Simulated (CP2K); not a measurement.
# Energy of Si along an even scaling of the cell

System: Si (1 atom in the cell).
Method: Kohn-Sham DFT of a periodic cell, LDA, GTH-PADE with UZH-TZVP basis, no spin polarisation (CP2K 2026.2).

The 6 runs differ only in the geometry, by an even scaling of the cell at fixed fractional positions. The structure was built on a prototype by a generator; it need not be a known phase.

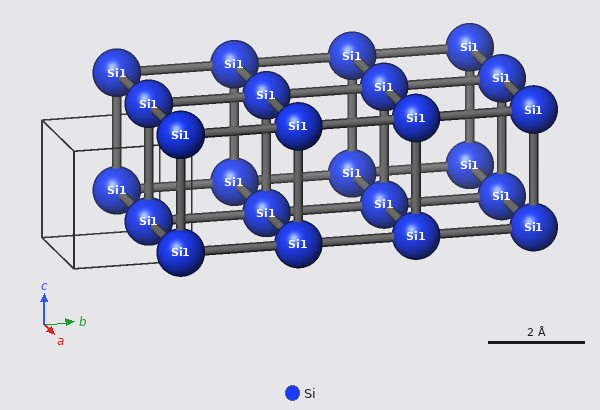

Figure 1. The structure of run 4 (ball-and-stick view of the cell of the calculation, repeated 3 × 4 × 2, seen slightly off an axis; atoms are numbered from 1 in the order of the input). An atom can appear more than once, as a periodic image.

**Input of run 4**
```
&GLOBAL
  PROJECT si_eos
  RUN_TYPE ENERGY_FORCE
  PRINT_LEVEL LOW
&END GLOBAL
&FORCE_EVAL
  METHOD QS
  STRESS_TENSOR ANALYTICAL
  &DFT
    BASIS_SET_FILE_NAME BASIS_MOLOPT_UZH
    POTENTIAL_FILE_NAME GTH_POTENTIALS
    WFN_RESTART_FILE_NAME previous-RESTART.kp
    &MGRID
      CUTOFF 450
      REL_CUTOFF 60
      NGRIDS 5
    &END MGRID
    &QS
      METHOD GPW
      EPS_DEFAULT 1.0E-9
    &END QS
    &KPOINTS
      SCHEME MONKHORST-PACK 10 10 10
      GAMMA_CENTERED T
      SYMMETRY T
      SYMMETRY_BACKEND SPGLIB
    &END KPOINTS
    &SCF
      SCF_GUESS RESTART
      EPS_SCF 1.0E-6
      MAX_SCF 100
      ADDED_MOS 8
      CHOLESKY OFF
      EPS_EIGVAL 1.0E-7
      &DIAGONALIZATION ON
        ALGORITHM STANDARD
      &END DIAGONALIZATION
      &MIXING ON
        METHOD BROYDEN_MIXING
        ALPHA 0.4
        BETA 1.5
        NBUFFER 8
      &END MIXING
      &SMEAR ON
        METHOD FERMI_DIRAC
        ELECTRONIC_TEMPERATURE [K] 300.557
      &END SMEAR
    &END SCF
    &XC
      &XC_FUNCTIONAL
        &LDA_X
        &END LDA_X
        &LDA_C_PW
        &END LDA_C_PW
      &END XC_FUNCTIONAL
    &END XC
    &PRINT
      &KPOINTS ON
      &END KPOINTS
      &MULLIKEN ON
      &END MULLIKEN
      &MO ON
        ENERGIES T
        OCCUPATION_NUMBERS T
        &EACH
          QS_SCF 0
        &END EACH
        ADD_LAST NUMERIC
      &END MO
    &END PRINT
  &END DFT
  &SUBSYS
    &CELL
      ABC 2.5488794291 2.5488794291 2.5488794291
      ALPHA_BETA_GAMMA 90.0000000000 90.0000000000 90.0000000000
      PERIODIC XYZ
    &END CELL
    &COORD
      SCALED
      Si  0.5000000000 0.5000000000 0.5000000000
    &END COORD
    &KIND Si
      BASIS_SET TZVP-MOLOPT-PBE-GTH-q4
      POTENTIAL GTH-PADE-q4
    &END KIND
    &PRINT
      &ATOMIC_COORDINATES ON
      &END ATOMIC_COORDINATES
      &CELL ON
      &END CELL
      &SYMMETRY ON
      &END SYMMETRY
    &END PRINT
  &END SUBSYS
  &PRINT
    &FORCES ON
    &END FORCES
    &STRESS_TENSOR ON
    &END STRESS_TENSOR
  &END PRINT
&END FORCE_EVAL
```

Command:
```bash
OMP_NUM_THREADS=1 cp2k.psmp -i si_eos.inp -o si_eos.out
```

Lattice vectors (Å) and fractional positions of run 4:
```
   2.548879    0.000000    0.000000
   0.000000    2.548879    0.000000
   0.000000    0.000000    2.548879
Si  0.500000  0.500000  0.500000
```

Run 5 differs from it as follows:
```diff
-      ABC 2.5488794291 2.5488794291 2.5488794291
+      ABC 2.5654310580 2.5654310580 2.5654310580
```

**Results, with one run withheld**

```tsv
run	volume per atom (Å³)	free energy per atom, from the lowest run given (meV)	pressure (GPa)
1	15.261	2.33	2.40
2	15.585	0.00	−0.06
3	15.910	2.40	−2.27
4	16.560	19.48	−6.03
5	16.884	?	?
6	17.209	50.24	−9.03
```

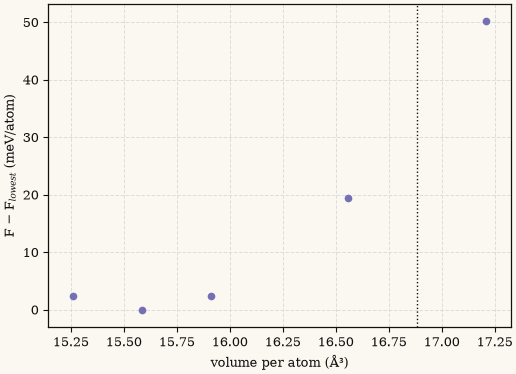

Figure 2. Free energy per atom of the runs given; the dotted line marks run 5.

Fit the runs given and predict run 5.

A cubic polynomial in V^(−2/3) (the Birch–Murnaghan form), fitted to the 5 runs given, misses them by under 0.01 meV per atom. With x = V^(−2/3) − 0.15697 Å⁻², it reads F = 5.3581 − 3187.9 x + 4.7347e+05 x² + 2.9165e+05 x³ (meV per atom). At run 5 it gives 33.30 meV per atom, and the run itself gives 33.32. The slope of the fit gives a pressure −dF/dV of −7.62 GPa there, and the run prints −7.61 GPa. The fit has its minimum at 15.577 Å³ per atom, where V d²F/dV² gives 112 GPa: the bulk modulus at this level, since symmetry fixes the shape and the positions.

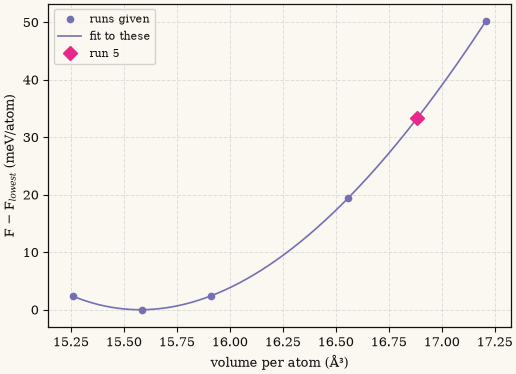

Figure 3. The fit and the withheld run.

**Some lines of the output (run 5)**
```
[...]
  Total energy:                                                -3.95268620280652
  Total energy (extrapolated to T->0):                         -3.95267862585704
 MO| E(Fermi):            0.253894 a.u.          6.908820 eV
 MO| Band gap:            0.044541 a.u.          1.212010 eV
 MO| Band gap:            0.045049 a.u.          1.225858 eV
 MO| Band gap:            0.044951 a.u.          1.223181 eV
 MO| Band gap:            0.107212 a.u.          2.917380 eV
 MO| Band gap:            0.140968 a.u.          3.835931 eV
 MO| Band gap:            0.147375 a.u.          4.010289 eV
 MO| Band gap:            0.148568 a.u.          4.042752 eV
 MO| Band gap:            0.083632 a.u.          2.275743 eV
 MO| Band gap:            0.246770 a.u.          6.714956 eV
 MO| Band gap:            0.281823 a.u.          7.668800 eV
 MO| Band gap:            0.286869 a.u.          7.806108 eV
```

Timing: 6 timed runs behind this (LDA single point) took 7.5 to 9.3 s of wall time each (median 8.5 s), on one thread of AMD EPYC 9R45 (Zen 5). The hosts were shared with other jobs.
